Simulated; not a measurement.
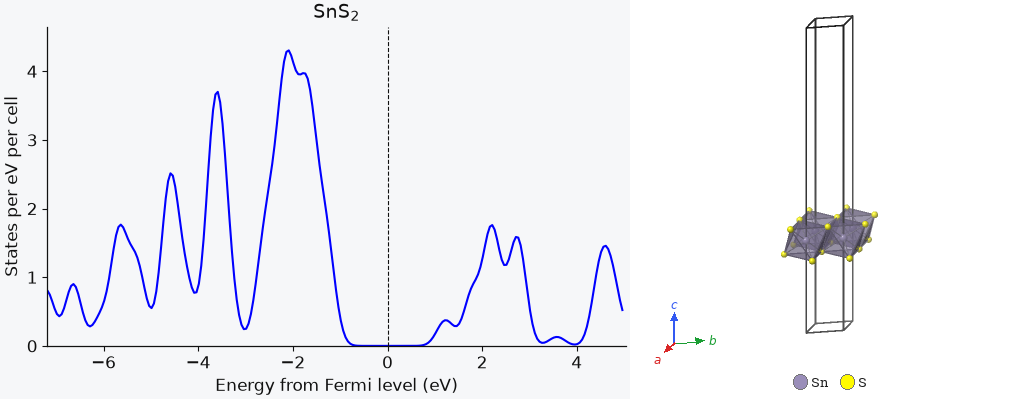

Density of states, beside the structure. Energies are counted from the Fermi level, put mid-gap where there is a gap. The curve is built from the levels of the k mesh with Gaussians 0.4 eV wide, which also blur the band edges.

System: SnS2 (slab), 3 atoms in the cell, 1T monolayer type, uniaxial (x) strain −1.5%.

Method: DFT, HSE06, plane waves, PAW, no spin polarisation, 6×6×1 k mesh, 420 eV cutoff.

Metal or insulator, going by the density of states?

There is a gap; over the k points computed it is 2.37 eV (indirect; the smallest direct gap is 2.74 eV).

Cost: the HSE06 single point behind this took 2.4 min of wall time on 4 threads of Intel Xeon Platinum 8488C (Sapphire Rapids). Shared host; development build.
